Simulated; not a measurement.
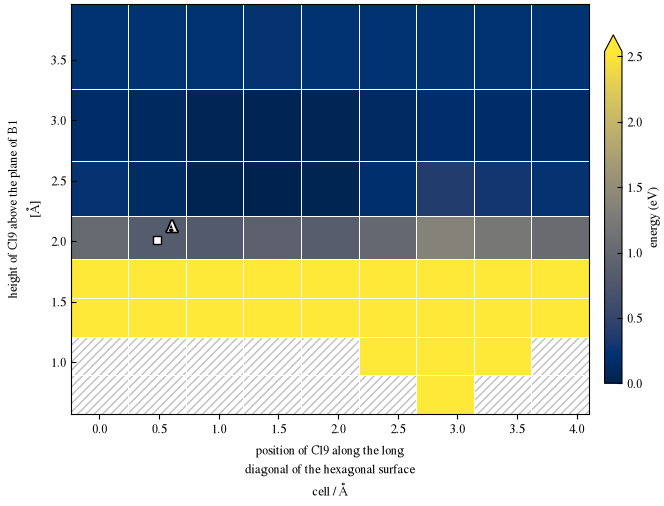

Cl on a two-dimensional sheet of BN of the honeycomb type (8 atoms of substrate and one adsorbate in a 2 × 2 cell). Cl is moved along a line over the surface and along the normal, above a rigid substrate. The first coordinate is: position of Cl9 along the long diagonal of the hexagonal surface cell, from above B1; the second: height of Cl9 above the plane of B1. The grid has 9 × 8 points. At 14 points there is no value (left out of the scan, as a rule where atoms come close). Points are written as (first, second). Energies: eV, counted from the lowest grid point. Energies and slopes of some neighbouring points disagree (a jump in structure or state, or too coarse a mesh). Computed with an electronic-structure code, DFT PBE+D3(BJ), scalar-relativistic, plane waves, PAW. Settings: cutoff 420 eV, k-mesh 6×6×1, gaussian smearing 0.05 eV, spin-polarised.

Drawn: one coloured cell a grid point, one colour for all values above the top of the scale, hatched blanks where no value was computed, the point A.

Question: Which way does the force act at A, and how strong is it?

Answer: A, at (0.48 Å, 2.01 Å), is not a stationary point. The computed force is 0.44 eV for each Å towards larger values of the first coordinate and 3.4 eV for each Å towards larger values of the second coordinate.

PAW datasets: the set soft_1.

The run behind this (9 atoms in its input) took 55 min (wall time) on one thread of Arm Neoverse V1. Command: `dft run input.yaml --threads 1 --pin off --max-ram 3072MiB --backend cpu --events-out ev --progress --plain --runs-dir out`. The host was shared, so the time is rough. The program was a development build.
